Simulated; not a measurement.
# Li: what the fields show

The calculation's input:

```
crystal:
  lattice:
    - [5.4529986, 0.0, 0.0]
    - [0.0, 5.4529986, 0.0]
    - [0.0, 0.0, 5.4529986]
  atoms:
    - { symbol: Li, position: [0.5, 0.5, 0.5] }
    - { symbol: Li, position: [0.0, 0.0, 0.0] }
    - { symbol: Li, position: [0.25, 0.0, 0.5] }
    - { symbol: Li, position: [0.5, 0.25, 0.0] }
    - { symbol: Li, position: [0.5, 0.75, 0.0] }
    - { symbol: Li, position: [0.75, 0.0, 0.5] }
    - { symbol: Li, position: [0.0, 0.5, 0.75] }
    - { symbol: Li, position: [0.0, 0.5, 0.25] }
basis:
  ecutwfc: 420
kpoints:
  mp_grid: { grid: [8, 8, 8] }
  band_path:
    path:
      - [[0.0, 0.0, 0.0], [0.0, 0.5, 0.0], [0.5, 0.5, 0.0], [0.0, 0.0, 0.0], [0.5, 0.5, 0.5], [0.0, 0.5, 0.0]]
      - [[0.5, 0.5, 0.5], [0.5, 0.5, 0.0]]
    npoints: 14
hamiltonian:
  xc: pbe
scf:
  occupations: { method: gaussian, width: 0.1 }
  n_extra_bands: 20
output:
  forces: true
  stress: true
  eigenvalues: true
  populations: true
  dos: { projected: true, de: 0.02, nscf_kmesh: { grid: [10, 10, 10] } }
  bader: true
  write_density: true
  write_potential: true
  elf: true
  volumetric_format: npy
```

Command:

```sh
dft run input.yaml --threads 4 --pin off --max-ram 8192MiB --backend cpu --events-out ev --progress --plain --runs-dir out
```

Below, planes, directions and counts refer to the conventional cell (a = 5.45 Å, b = 5.45 Å, c = 5.45 Å, α = 90.00°, β = 90.00°, γ = 90.00°).

Space group Pm-3n; a structure generated by program, which may or may not match a known phase.

All numbers below come from DFT PBE, scalar-relativistic, plane waves, PAW.

The density is the valence pseudo-density of a PAW calculation; it isn't the true density close to the nuclei.

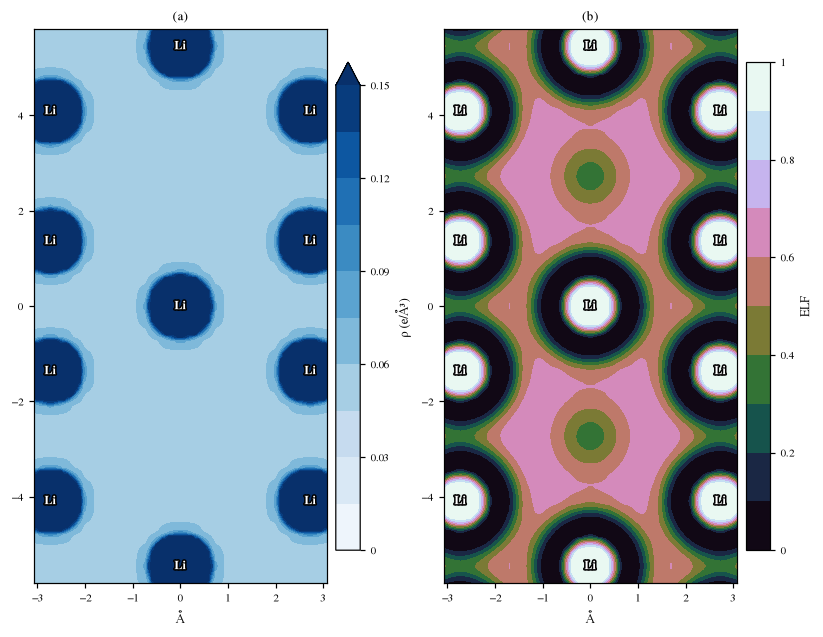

Figure 1. (a) valence charge density (pseudo); (b) electron localisation function on the (100) plane of the conventional cell.

What do the fields say about this system?

The section cuts through Li sites. Li–Li (2.73 Å): the density is about 0.05 e/Å³ at the midpoint; the ELF is about 0.35 at the midpoint. Li–Li (3.05 Å): ρ at the midpoint is about 0.05 e/Å³; the ELF reaches about 0.55 near the midpoint. Between the atoms the lowest density in this plane is 0.05 e/Å³. The features right at Li lie inside the PAW spheres, where the map follows smoothed inner orbitals and isn't to be read closely.

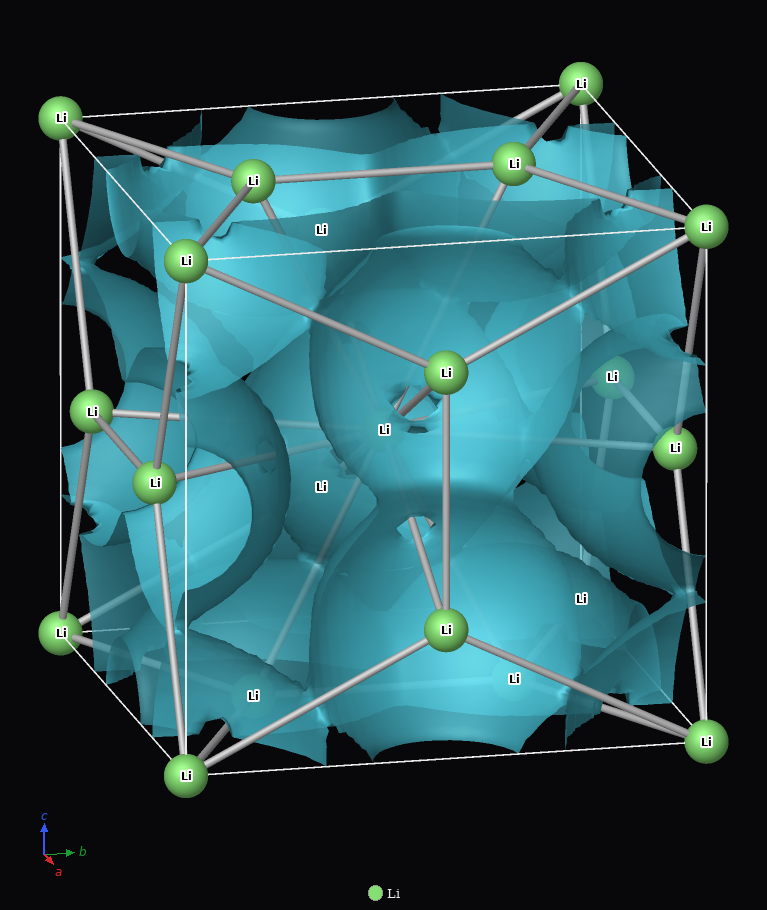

Figure 2. Isosurface of the ELF at 0.55 (cyan), seen slightly off an axis. Only the valence region is drawn (cores and ρ < 0.01 e/Å³ removed). Sticks mark near contacts.

What do the ELF domains correspond to?

The ELF exceeds this value in one network that runs through the whole crystal, counted in one cell of 8 atoms. Any copies at cell faces, edges or corners count once. There are no localised bonds or lone pairs at this value.

Does the calculation make it a metal, or give it a gap?

It has no gap at the Fermi level in this calculation.

Time and hardware: the PBE single point behind this (8 atoms in its input) needed 91 s (wall time) on 4 threads of Arm Neoverse V1, with a peak memory of 0.54 GiB. The host was shared, so the time is rough. The program was a development build.
